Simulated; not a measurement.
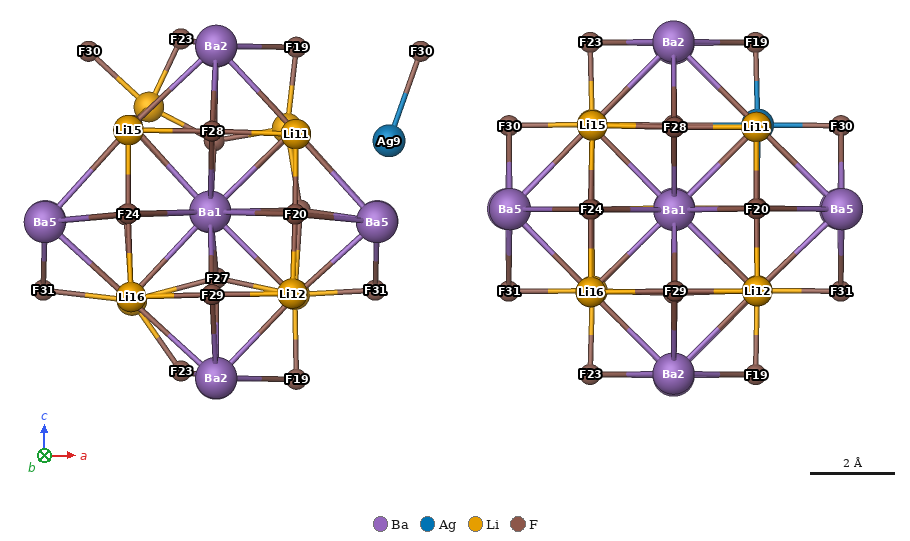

Two geometries of a defect cell of composition Ba₈AgLi₈F₂₄, drawn at one scale. One is the start of a relaxation, the other its converged end. A ball-and-stick model of the atoms within 5.0 Å of the atom that moves most (axes of the cell of the calculation (origin shifted)), seen along the b axis.

All numbers below come from DFT, PBEsol, PAW, plane waves. Set-up: plane-wave cutoff 420 eV; k-point mesh 1 × 1 × 1; mesh shifted by (0.25, 0.25, 0.25); collinear spin; atoms relaxed in a fixed cell; force threshold 0.03 eV/Å; at most 80 steps.

Question: Which of the two is the end point?

Answer: The left one is the relaxed one. A Li atom moves most: 2.49 Å along [1 0 1]. By element the largest moves are Li 2.49 Å, Ag 2.09 Å, F 1.96 Å, Ba 0.40 Å. The cell stays as it was. Near-neighbour distances that change, for instance: F–Li 4.395 → 1.945 Å, F–Li 1.974 → 4.362 Å, F–Li 4.448 → 2.229 Å, Ag–F 2.001 → 4.168 Å. New near contacts form: Ag–F (4.44 → 2.42 Å), F–Li (3.43 → 2.03 Å), F–Li (3.44 → 2.02 Å), F–Li (4.40 → 1.95 Å). Near contacts open: Ag–F (1.97 → 3.14 Å), Ag–F (1.98 → 2.69 Å), Ag–F (1.99 → 3.04 Å), Ag–F (2.00 → 4.17 Å). Among the angles between lasting bonds that change: Li–F–Li 90.2° → 167.2°, Li–F–Li 176.9° → 119.9°, Ba–F–Li 136.5° → 81.7°. The energy falls by 8.240 eV per cell of the calculation in 46 accepted moves (47 points after the start). Largest force component: 6.9 eV/Å at the start, 0.021 eV/Å at the end. The line search rejected the trial step at point 43 of the run, counted from 0. Cost: 3.2 min on 8 threads of Intel(R) Xeon(R) Platinum 8488C, peak memory 1.5 GiB.

Limits of the set-up: the periodic images lie only 7.9 Å apart, so the values are limited by the cell's size.
